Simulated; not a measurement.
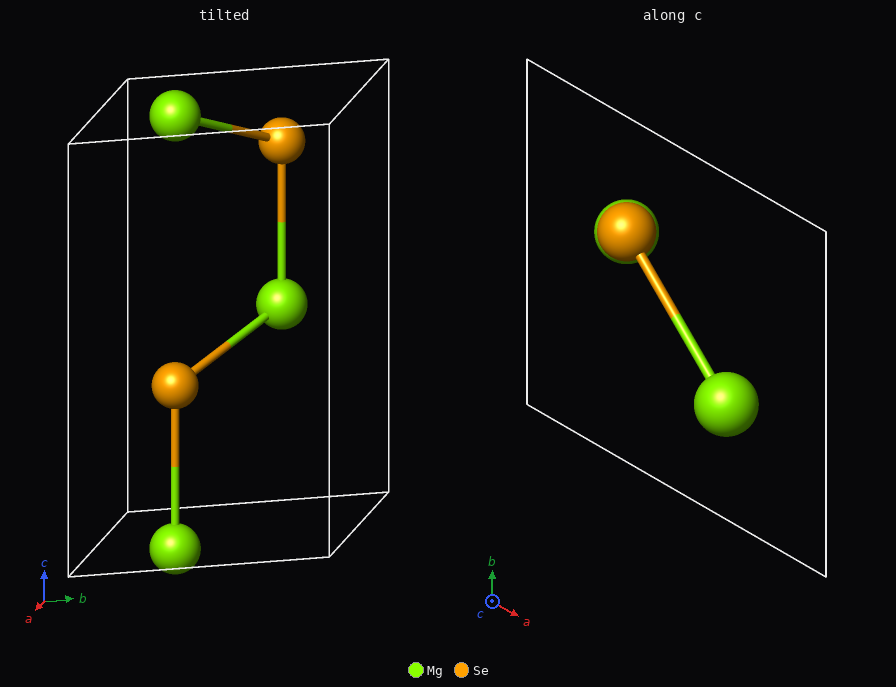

The crystal in a ball-and-stick representation, seen slightly off an axis and along the c axis. The outline marks the conventional unit cell. Cell: a = 4.10 Å, b = 4.10 Å, c = 6.68 Å, α = 90.00°, β = 90.00°, γ = 120.00°.

Where the cell comes from: a generated cell, made by putting these elements into a known structure type (the compound may or may not exist in this form). No relaxation was applied. It went into a calculation with the program.

**In words:**

The formula is MgSe. The atoms follow space group P6_3mc (No. 186); the Bravais lattice is primitive hexagonal. In terms of structure types, this is wurtzite. Counting shared atoms by their share gives 2 Mg, 2 Se, or 4 atoms. The neighbours of Mg are four Se in a tetrahedral arrangement at about 2.5 Å. Each Se has four Mg in a tetrahedral arrangement at about 2.5 Å. The bonds build a three-dimensional framework.

Level of theory and settings: DFT, PAW plane waves, PBE0, plane waves up to 420 eV, k-points about 0.59 Å⁻¹ apart, Fermi-Dirac smearing of 0.1 eV, no spin polarisation.

**What is the electronic character?**

An insulator at this level, with a gap of 4.76 eV on the k-mesh.

**How charged are the atoms, by the Bader scheme?**

Mg +1.64 e; Se -1.64 e.

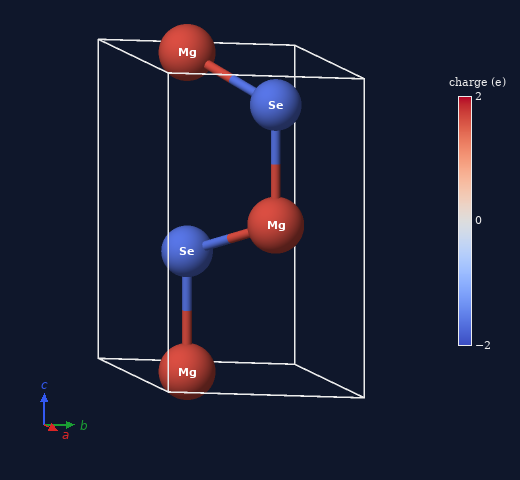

The atoms coloured by those charges. The run's cell of 4 atoms is drawn, so axes and origin can differ from the first picture.

**Does this geometry sit at a stationary point of the energy?**

No. All forces vanish to within 0.01 eV/Å. The pressure is 5.1 GPa, so the cell would expand.

Timing: the run behind this (4 atoms in its input) took 21 s of wall time on 2 threads (processor not recorded). The program was a development build.
